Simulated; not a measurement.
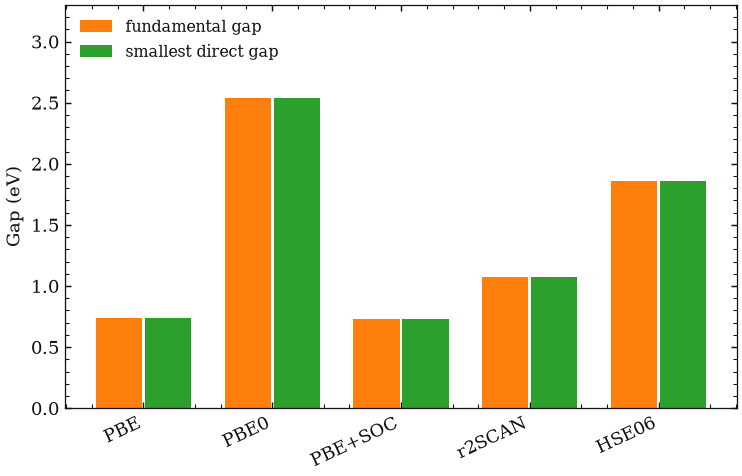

Gaps of InGa₃N₄, space group P3m1, 8 atoms in the cell, at several levels of theory on one cell (plane waves and PAW; edges over the mesh and the special points).

How does the gap depend on the level, and does its kind change?

In rising order: PBE+SOC 0.73 eV, PBE 0.74 eV, r2SCAN 1.07 eV, HSE06 1.86 eV and PBE0 2.54 eV. It is direct at every level.

Timing: 5 timed runs behind this (inputs of 8 atoms) took 12 to 85 s of wall time each (median 82 s), on 4 threads of Arm Neoverse V2. The hosts were shared, and the program was a development build.
